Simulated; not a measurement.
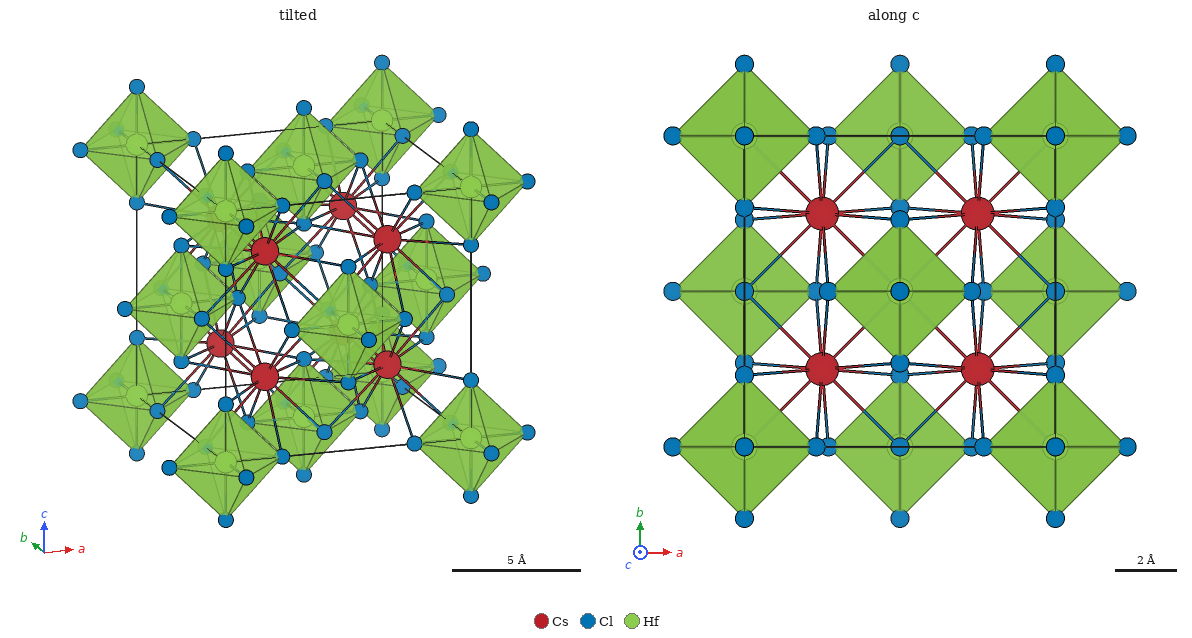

Structure drawing (polyhedral), viewed slightly off an axis and along the c axis. The wireframe shows the conventional unit cell. Some atoms of the next cells are drawn as well. Cell: a = 10.20 Å, b = 10.20 Å, c = 10.20 Å, α = 90.00°, β = 90.00°, γ = 90.00°.

Origin: a generated cell, made by putting these elements into a known structure type (the compound may or may not exist in this form); unrelaxed. The program was used for an electronic-structure calculation on it.

What can be read from this drawing?

The formula is Cs₂HfCl₆. Symmetry: Fm-3m (No. 225), face-centred cubic lattice. The cell comprises 4 formula units: 8 Cs, 4 Hf, 24 Cl. The polyhedra are HfCl6 octahedra; they share no atoms with one another. About every Cs there are twelve Cl in a cuboctahedral arrangement at about 3.6 Å. Around each Cl lie four Cs and one Hf in a distorted square pyramidal arrangement (about 3.6 Å to Cs, 2.3 Å to Hf). Each Hf is bonded to six Cl in an octahedral arrangement at about 2.3 Å. With all bonds counted the structure is a three-dimensional framework. Leaving out the bonds to Cs, what remains is separate HfCl6 groups.

Electronic-structure method: unnamed code, DFT, PAW plane waves, r2SCAN. Parameters: an energy cutoff of 500 eV, k-points about 0.21 Å⁻¹ apart, Fermi-Dirac smearing of 0.066 eV, no spin polarisation.

Is the electronic structure metallic or gapped?

An insulator at this level, with a gap of 4.94 eV on the k-mesh.

How charged are the atoms, by the Bader scheme?

Cs +0.88 e; Hf +2.46 e; Cl -0.70 e.

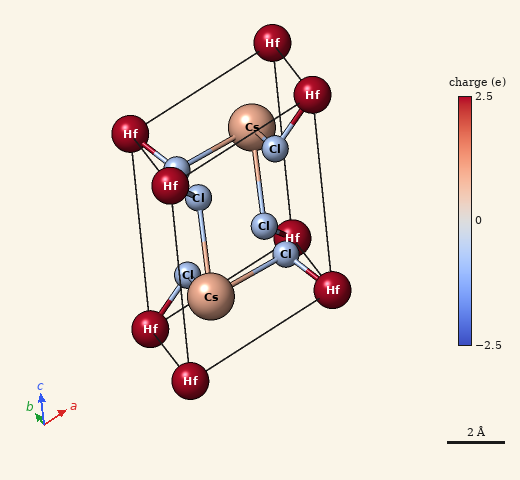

The atoms coloured by those charges. The run's cell of 9 atoms is drawn, so axes and origin can differ from the first picture.

Are forces and stress small enough to call this relaxed?

No. The largest force is 1.78 eV/Å, on Cl. The pressure is 5.8 GPa, so the cell would expand.

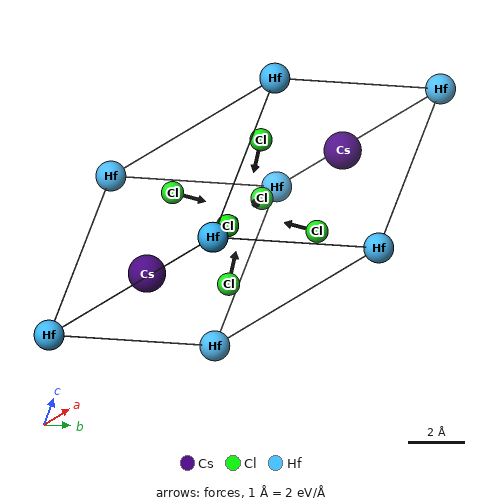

The forces as arrows. The run's cell of 9 atoms is drawn, so axes and origin can differ from the first picture.

The run behind this (9 atoms in its input) took 72 s (wall time) on one thread (processor not recorded). The program was a development build.
